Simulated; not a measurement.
## HfTiO4: one change and its effect

System: HfTiO4 (12 atoms in the cell).
Method of the first run: DFT PBE, scalar-relativistic, plane waves, PAW, no spin polarisation.

The structure was made by a generator, so it may or may not be a known phase. Text and figures count atoms from 1; the logs count them from 0 in places.

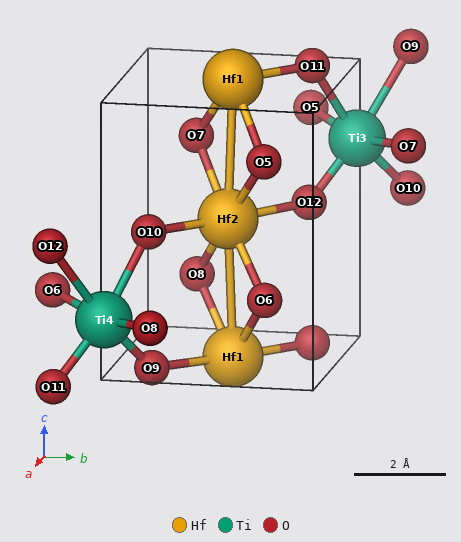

Fig. 1: The structure (ball-and-stick view of the cell of the calculation, seen slightly off an axis; bonded neighbours outside the cell are drawn too; atoms are numbered from 1 in the order of the input). An atom can appear more than once, as a periodic image. Near neighbours in the periodic cell (some may lie outside the picture): Hf has 2 Hf at 3.17 Å and 6 O at 2.08 to 2.14 Å; Ti has 6 O at 1.80 to 2.36 Å; O has 2 Hf at 2.08 to 2.09 Å and 1 Ti at 1.98 Å; O has 1 Hf at 2.09 to 2.14 Å and 2 Ti at 1.80 to 2.36 Å.

**Input file, the first run**
```yaml
crystal:
  lattice:
    - [3.3153962828, -3.4140404682, 0.0]
    - [3.3153962828, 3.4140404682, 0.0]
    - [0.0, 0.0, 6.3261931096]
  atoms:
    - { symbol: Hf, position: [0.4903234612, 0.5096765388, 0.0039869828] }
    - { symbol: Hf, position: [0.5096765388, 0.4903234612, 0.5039869828] }
    - { symbol: Ti, position: [0.0112164254, 0.9887835746, 0.7158870216] }
    - { symbol: Ti, position: [0.9887835746, 0.0112164254, 0.2158870216] }
    - { symbol: O, position: [0.7059121448, 0.7030887928, 0.755642929] }
    - { symbol: O, position: [0.7030887928, 0.7059121448, 0.255642929] }
    - { symbol: O, position: [0.2969112072, 0.2940878552, 0.755642929] }
    - { symbol: O, position: [0.2940878552, 0.2969112072, 0.255642929] }
    - { symbol: O, position: [0.803402872, 0.196597128, 0.0136991105] }
    - { symbol: O, position: [0.8157856422, 0.1842143578, 0.5051711714] }
    - { symbol: O, position: [0.1842143578, 0.8157856422, 0.0051711714] }
    - { symbol: O, position: [0.196597128, 0.803402872, 0.5136991105] }
basis:
  ecutwfc: 420
kpoints:
  mp_grid: { grid: [6, 6, 4] }
  band_path:
    path:
      - [[0.0, 0.0, 0.0], [0.5, -0.5, 0.0], [0.51423813, -0.48576187, 0.0]]
      - [[0.48576187, 0.48576187, 0.0], [0.0, 0.0, 0.0], [0.0, 0.0, -0.5], [0.48576187, 0.48576187, -0.5]]
      - [[0.51423813, -0.48576187, -0.5], [0.5, -0.5, -0.5], [0.5, -0.5, 0.0]]
      - [[0.0, 0.0, 0.0], [0.5, 0.0, 0.0], [0.5, 0.0, -0.5], [0.0, 0.0, -0.5], [0.5, -0.5, -0.5]]
    npoints: 10
hamiltonian:
  xc: pbe
scf:
  occupations: { method: gaussian, width: 0.02 }
  n_extra_bands: 30
output:
  forces: true
  stress: true
  eigenvalues: true
  populations: true
  dos: { projected: true, de: 0.02, nscf_kmesh: { grid: [9, 9, 6] } }
  bader: false
  write_density: true
  write_potential: true
  elf: true
  volumetric_format: npy
```

Command:
```bash
dft run input.yaml --threads 1 --pin off --max-ram 2560MiB --backend cpu --events-out ev --progress --plain --runs-dir out
```

Hardware: 1 thread of Arm Neoverse V1, 24 GiB of memory available, shared host.

**Output, shortened to warnings, some set-up lines, iterations and results (the first run)**
```
Basis set: ecut = 420 eV, 2793 PW (Γ), exchange–correlation on 64×64×90 points (8 copies of the dense FFT grid, shifted against one another)
Symmetry: 4 space group operations
k-points: 39 of 144 (time reversal used)
Initial density: superposition of atomic densities (neutral atoms: chi_scale 0, normalization atom), corrected by the library's trained network
[...]
SCF iter   1: F=—  HF=-41000.255826 eV  |F-HF|=—  |Δ(HF+E_count)|=         —  Δρ=2.97e-3  dr2=1.10e-2  ethr=1.77e-3  ⟨swp⟩=5.1  Hψ=11620  notcnv=0  defer=407
SCF iter   2: F=—  HF=-41000.256753 eV  |F-HF|=—  |Δ(HF+E_count)|=   9.27e-4  Δρ=1.72e-3  dr2=2.35e-3  ethr=8.89e-6  ⟨swp⟩=2.0  Hψ=6176  notcnv=0  defer=919
SCF iter   3: F=—  HF=-41000.257040 eV  |F-HF|=—  |Δ(HF+E_count)|=   2.87e-4  Δρ=8.04e-4  dr2=7.45e-4  ethr=1.89e-6  ⟨swp⟩=2.0  Hψ=4550  notcnv=0  defer=919
SCF iter   4: F=—  HF=-41000.257303 eV  |F-HF|=—  |Δ(HF+E_count)|=   2.63e-4  Δρ=4.67e-4  dr2=3.20e-4  ethr=6.01e-7  ⟨swp⟩=2.0  Hψ=4011  notcnv=0  defer=919
SCF iter   5: F=—  HF=-41000.257276 eV  |F-HF|=—  |Δ(HF+E_count)|=   2.68e-5  Δρ=1.02e-4  dr2=1.11e-5  ethr=2.58e-7  ⟨swp⟩=2.0  Hψ=3600  notcnv=0  defer=919
SCF iter   6: F=—  HF=-41000.257250 eV  |F-HF|=—  |Δ(HF+E_count)|=   2.68e-5  Δρ=3.40e-5  dr2=1.56e-6  ethr=8.95e-9  ⟨swp⟩=2.0  Hψ=4454  notcnv=0  defer=919
SCF iter   7: F=—  HF=-41000.257251 eV  |F-HF|=—  |Δ(HF+E_count)|=   8.62e-7  Δρ=1.44e-5  dr2=2.70e-7  ethr=1.26e-9  ⟨swp⟩=2.0  Hψ=4694  notcnv=0  defer=919
SCF iter   8: F=-41000.257251 eV  HF=-41000.257251 eV  |F-HF|=3.66e-8  |Δ(HF+E_count)|=   8.97e-8  Δρ=6.69e-6  dr2=4.80e-8  ethr=8.06e-11  ⟨swp⟩=13.8  Hψ=25261  notcnv=0
SCF 1 converged in 8 iterations: F = -41000.257251 eV  dr2 = 4.80e-8
NSCF: frozen V_eff on 114 k-points
NSCF: frozen V_eff on 100 k-points
SCF converged after 8 iterations
Free energy (F): -41000.257251 eV
Harris-Foulkes:  -41000.257251 eV  (|F-HF|=3.66e-8)
Internal energy: -41000.257251 eV  (E = F + TS)
E sigma→0 (E₀):  -41000.257251 eV
Fermi energy:    11.641714 eV
--- Per-component energies (eV) ---
  E_band       = -620.718604
  E_kinetic    = 2783.837099
  E_local      = -17068.186418  (includes V_loc(G=0)·N_el)
  E_nonlocal   = -2096.160007
  E_hartree    = 7530.096879
  E_xc         = -1385.679248
  E_vxc        = -1529.786286  (∫ρ·V_xc dr)
  E_paw        = -17209.512632  (= ΣΔE_a)
  E_vpaw       = 2229.368160  (= ΣTr[D̂ρ^β])
  E_aug_tail   = 0.019995  (compensation charges beyond the density's cutoff)
  E_ewald      = -13554.672918
  E_smearing   = -0.000000  (= −TS)
  E_closure    = 0.000000  (closes the sum)
  Σ components = -41000.257251   (vs F -41000.257251, Δ=0.00e0)
--- Forces (eV/Å), atoms counted from 1 ---
  atom   1  Hf    -0.00000000     0.00013348     0.00205717
  atom   2  Hf    -0.00000000    -0.00013348     0.00205717
  atom   3  Ti    -0.00000000    -0.00053284     0.00758051
  atom   4  Ti    -0.00000000     0.00053284     0.00758051
  atom   5  O      0.00098214    -0.00029695    -0.00112105
  atom   6  O      0.00098214     0.00029695    -0.00112105
  atom   7  O     -0.00098214    -0.00029695    -0.00112105
  atom   8  O     -0.00098214     0.00029695    -0.00112105
  atom   9  O     -0.00000000     0.00412224    -0.00290235
  atom  10  O     -0.00000000     0.00444982    -0.00449784
  atom  11  O      0.00000000    -0.00444982    -0.00449784
  atom  12  O      0.00000000    -0.00412224    -0.00290235
  max |Σ_I F_I| component: 9.23e-6 eV/Å
--- Stress (GPa, compression-positive) ---
       -0.001831      -0.000000      -0.000000
       -0.000000       0.010589      -0.000000
       -0.000000      -0.000000       0.027614
  P = ⅓ Tr σ = 0.0121 GPa (0.121 kbar)
--- Löwdin populations: 12 sites ---
  site symbol       q [e]
     0     Hf     24.5594
     1     Hf     24.5594
     2     Ti     10.6296
     3     Ti     10.6296
     4      O      6.6703
     5      O      6.6703
     6      O      6.6703
     7      O      6.6703
     8      O      6.6269
     9      O      6.6676
    10      O      6.6676
    11      O      6.6269
  spilling = 0.002836 (of n_electrons = 124.000000)
```

For the second run the input was changed thus:
```diff
+  hubbard: { sites: [{ species: Ti, l: d, u_eff: 4.0 }] }
```

How does the second run compare with the first run?

The total energies belong to different models, so their difference says nothing on which is more stable or more accurate. The gap on the mesh goes from 2.73 to 3.10 eV. The pressure goes from 0.01 to 1.40 GPa. The largest force goes from 0.008 to 0.682 eV/Å. U penalises partly filled orbitals: filled states of the shell move down and empty ones up, so the larger U gives the wider gap. The SCF takes 12 iterations against 8. The two runs start from different initial densities, which also moves the count.

**Output, shortened to warnings, some set-up lines, iterations and results (the second run)**
```
Basis set: ecut = 420 eV, 2793 PW (Γ), exchange–correlation on 64×64×90 points (8 copies of the dense FFT grid, shifted against one another)
Symmetry: 4 space group operations
k-points: 39 of 144 (time reversal used)
Initial density: superposition of atomic densities (chi_scale 0.1, normalization cell, long waves of neutral atoms under a Hubbard term (reshape's long-wave potential 0.05 eV rms, cloud 2.41 Å wide))
[...]
SCF iter   1: F=—  HF=-40999.842979 eV  |F-HF|=—  |Δ(HF+E_count)|=         —  Δρ=9.87e-2  dr2=2.49e1  ethr=3.10e-3  ⟨swp⟩=5.1  Hψ=11694  notcnv=0  defer=332
SCF iter   2: F=—  HF=-40994.199193 eV  |F-HF|=—  |Δ(HF+E_count)|=    5.64e0  Δρ=4.17e-2  dr2=2.38e0  ethr=3.10e-3  ⟨swp⟩=3.0  Hψ=7068  notcnv=0  defer=902
SCF iter   3: F=—  HF=-40993.607369 eV  |F-HF|=—  |Δ(HF+E_count)|=   5.92e-1  Δρ=2.34e-2  dr2=7.93e-1  ethr=1.92e-3  ⟨swp⟩=2.0  Hψ=4436  notcnv=0  defer=902
SCF iter   4: F=—  HF=-40993.545896 eV  |F-HF|=—  |Δ(HF+E_count)|=   6.15e-2  Δρ=1.02e-2  dr2=1.30e-1  ethr=6.40e-4  ⟨swp⟩=2.1  Hψ=6818  notcnv=0  defer=911
SCF iter   5: F=—  HF=-40993.580745 eV  |F-HF|=—  |Δ(HF+E_count)|=   3.48e-2  Δρ=5.50e-3  dr2=3.72e-2  ethr=1.05e-4  ⟨swp⟩=2.0  Hψ=5354  notcnv=0  defer=911
SCF iter   6: F=—  HF=-40993.582699 eV  |F-HF|=—  |Δ(HF+E_count)|=   1.95e-3  Δρ=1.84e-3  dr2=4.40e-3  ethr=3.00e-5  ⟨swp⟩=2.0  Hψ=4672  notcnv=0  defer=911
SCF iter   7: F=—  HF=-40993.581393 eV  |F-HF|=—  |Δ(HF+E_count)|=   1.31e-3  Δρ=5.94e-4  dr2=5.58e-4  ethr=3.55e-6  ⟨swp⟩=2.0  Hψ=5354  notcnv=0  defer=911
SCF iter   8: F=—  HF=-40993.582023 eV  |F-HF|=—  |Δ(HF+E_count)|=   6.30e-4  Δρ=4.36e-4  dr2=2.39e-4  ethr=4.50e-7  ⟨swp⟩=2.0  Hψ=5095  notcnv=0  defer=911
SCF iter   9: F=—  HF=-40993.582039 eV  |F-HF|=—  |Δ(HF+E_count)|=   1.57e-5  Δρ=1.11e-4  dr2=2.26e-5  ethr=1.93e-7  ⟨swp⟩=2.0  Hψ=5095  notcnv=0  defer=911
SCF iter  10: F=—  HF=-40993.582044 eV  |F-HF|=—  |Δ(HF+E_count)|=   5.10e-6  Δρ=3.91e-5  dr2=2.25e-6  ethr=1.82e-8  ⟨swp⟩=2.0  Hψ=4359  notcnv=0  defer=911
SCF iter  11: F=—  HF=-40993.582046 eV  |F-HF|=—  |Δ(HF+E_count)|=   1.68e-6  Δρ=3.47e-5  dr2=1.51e-6  ethr=1.81e-9  ⟨swp⟩=2.0  Hψ=5095  notcnv=0  defer=911
SCF iter  12: F=-40993.582046 eV  HF=-40993.582046 eV  |F-HF|=1.48e-9  |Δ(HF+E_count)|=   1.03e-7  Δρ=8.40e-6  dr2=7.68e-8  ethr=8.06e-11  ⟨swp⟩=13.6  Hψ=28063  notcnv=0
SCF 1 converged in 12 iterations: F = -40993.582046 eV  dr2 = 7.68e-8
NSCF: frozen V_eff on 114 k-points
NSCF: frozen V_eff on 100 k-points
SCF converged after 12 iterations
Free energy (F): -40993.582046 eV
Harris-Foulkes:  -40993.582046 eV  (|F-HF|=1.48e-9)
Internal energy: -40993.582046 eV  (E = F + TS)
E sigma→0 (E₀):  -40993.582046 eV
Fermi energy:    11.986657 eV
--- Per-component energies (eV) ---
  E_band       = -618.815646
  E_kinetic    = 2784.261786
  E_local      = -17062.672395  (includes V_loc(G=0)·N_el)
  E_nonlocal   = -2098.873876
  E_hartree    = 7526.571229
  E_xc         = -1386.443648
  E_vxc        = -1530.748042  (∫ρ·V_xc dr)
  E_hubbard    = 6.448161  (on-site DFT+U / exact-exchange correction)
  E_vhub       = 4.523562  (the Hubbard potential's part of the band-sum identity)
  E_paw        = -17208.220457  (= ΣΔE_a)
  E_vpaw       = 2231.527345  (= ΣTr[D̂ρ^β])
  E_aug_tail   = 0.020072  (compensation charges beyond the density's cutoff)
  E_ewald      = -13554.672918
  E_smearing   = -0.000000  (= −TS)
  E_closure    = 0.000000  (closes the sum)
  Σ components = -40993.582046   (vs F -40993.582046, Δ=0.00e0)
--- Forces (eV/Å), atoms counted from 1 ---
  atom   1  Hf     0.00000000    -0.03405238     0.00412113
  atom   2  Hf    -0.00000000     0.03405238     0.00412113
  atom   3  Ti    -0.00000000     0.11367269     0.67244753
  atom   4  Ti    -0.00000000    -0.11367269     0.67244753
  atom   5  O     -0.14927727     0.00597473    -0.02450170
  atom   6  O     -0.14927727    -0.00597473    -0.02450170
  atom   7  O      0.14927727     0.00597473    -0.02450170
  atom   8  O      0.14927727    -0.00597473    -0.02450170
  atom   9  O      0.00000000     0.20736341    -0.37045639
  atom  10  O     -0.00000000     0.17287530    -0.25711882
  atom  11  O      0.00000000    -0.17287530    -0.25711882
  atom  12  O      0.00000000    -0.20736341    -0.37045639
  max |Σ_I F_I| component: 1.99e-5 eV/Å
--- Stress (GPa, compression-positive) ---
        1.543665      -0.000000      -0.000000
       -0.000000       0.603148      -0.000000
       -0.000000      -0.000000       2.040999
  P = ⅓ Tr σ = 1.3959 GPa (13.959 kbar)
Occupation matrices written to [file]
--- Löwdin populations: 12 sites ---
  site symbol       q [e]
     0     Hf     24.5679
     1     Hf     24.5679
     2     Ti     10.4708
     3     Ti     10.4708
     4      O      6.6934
     5      O      6.6934
     6      O      6.6934
     7      O      6.6934
     8      O      6.6728
     9      O      6.7122
    10      O      6.7122
    11      O      6.6728
  spilling = 0.003054 (of n_electrons = 124.000000)
```

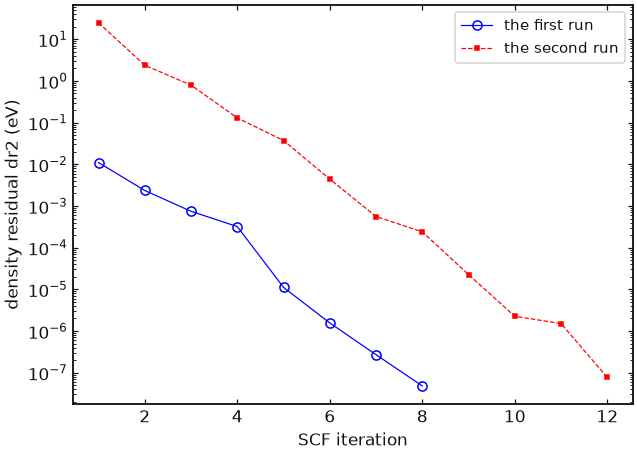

Fig. 2: Convergence of the two runs: density residual dr2 against the SCF iteration. The first run takes 8 iterations in all, and the second run takes 12.

**The two runs side by side**

```tsv
quantity	the first run	the second run
outcome	converged	converged
free energy per atom (eV)	−3416.6881	−3416.1318
gap on the mesh (eV)	2.73	3.10
pressure (GPa)	0.01	1.40
largest force (eV/Å)	0.008	0.682
SCF iterations	8	12
irreducible k-points	39	39
plane waves at Γ	2793	2793
wall time (shared host)	6.4 min	7.1 min
```

For both runs: Spin–orbit coupling is left out, which matters for Hf.
